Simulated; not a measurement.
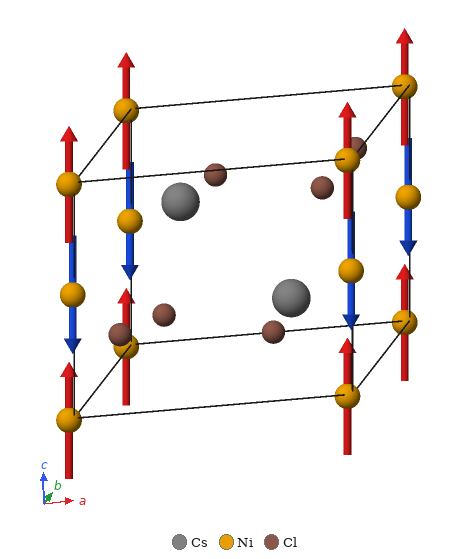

Shown here is a spheres-only view of the crystal, taken slightly off an axis. The wireframe shows the simulation cell. Arrows are the site magnetic moments above 0.25 μB (those induced on non-metal atoms are left out); longer means larger, and red and blue are up and down (without spin-orbit coupling the axis itself is arbitrary).

This is the lowest state found for CsNiCl3. The calculation used DFT, PAW plane waves, PBE+U, with an energy cutoff of 420 eV, Brillouin-zone sampling on a 3×3×3 mesh, Fermi-Dirac smearing of 0.1 eV, U_eff = 5.98 eV on Ni d, collinear spins.

How are the moments ordered?

Antiferromagnetic (within this cell). Site moments: 1 Ni +1.7 μB and 1 Ni −1.7 μB. The net spin moment of the whole cell is 0.0 μB.

Note that this is a known structure type with the cell strained and the atoms shaken on purpose, and that it hasn't been relaxed. It was the input of a calculation with the program.

At this level of theory the cell isn't at rest (force components up to 1.3 eV/Å), so its distances can differ from those at equilibrium, the more so the softer the solid, and its magnetic state may change on relaxation.

Time and hardware: the run behind this (10 atoms in its input) took 38 s on 2 threads (processor not recorded). The program was a development build.
